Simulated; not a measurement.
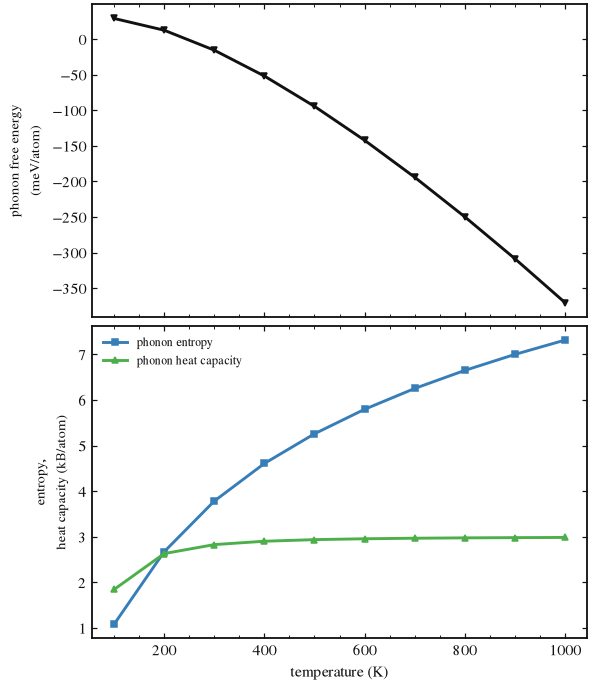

Figure. Phonon free energy, phonon entropy and phonon heat capacity against temperature for ZrRu, space group Pm-3m (No. 221) (cell built by us, not taken from a database).

The phonon free energy falls from 29 meV/atom at temperature 100 K to −370 meV/atom at 1000 K. The phonon entropy rises from 1.081 kB/atom at temperature 100 K to 7.313 kB/atom at 1000 K. The phonon heat capacity rises from 1.843 kB/atom at temperature 100 K to 2.984 kB/atom at 1000 K. The zero point phonon energy is 32 meV/atom.

Computed with an electronic-structure code: plane-wave density functional theory, PAW datasets, Gaussian smearing 0.15 eV: harmonic lattice thermodynamics at fixed volume from displacements in the supercell given; kB is Boltzmann's constant. Level: PBEsol, no spin polarisation.

- PAW set: soft_2
- wave cutoff: 420 eV
- k mesh of unit cell: 12×12×12
- supercell: (3, 3, 3)

Cell as given: a = 3.233 Å, b = 3.233 Å, c = 3.233 Å, α = 90.00°, β = 90.00°, γ = 90.00°; 2 atoms.

Limits of the calculation: a metal or a gap under 0.1 eV, low and unstable modes depend on mesh and smearing.

Input of the run:
```
crystal:
  lattice:
    - [3.232648029, 0.0, 0.0]
    - [0.0, 3.232648029, 0.0]
    - [0.0, 0.0, 3.232648029]
  atoms:
    - { symbol: Zr, position: [0.0, 0.0, 0.0] }
    - { symbol: Ru, position: [0.5, 0.5, 0.5] }
basis:
  ecutwfc: 420
  ecutrho_ratio: 4
kpoints:
  mp_grid: { grid: [12, 12, 12] }
hamiltonian:
  xc: pbesol
scf:
  occupations: { method: gaussian, width: 0.15 }
output: {}
phonons:
  method: fd
  supercell: [3, 3, 3]
  qpath:
    path:
      - [[0.0, 0.0, 0.0], [0.0, 0.5, 0.0], [0.5, 0.5, 0.0], [0.0, 0.0, 0.0], [0.5, 0.5, 0.5], [0.0, 0.5, 0.0]]
      - [[0.5, 0.5, 0.5], [0.5, 0.5, 0.0]]
    npoints: 6
  temperatures: { t_min: 0, t_max: 1000, t_step: 100 }
```

Run as:
```bash
dft run input.yaml --threads 4 --pin off --max-ram 8192MiB --backend cpu --events-out ev --progress --plain --runs-dir out
```

Cost: the PBEsol phonon run behind this took 12 min on 4 threads of Arm Neoverse V2, with a peak memory of 5.8 GiB. The host was shared, so the time is rough. The program was a development build.
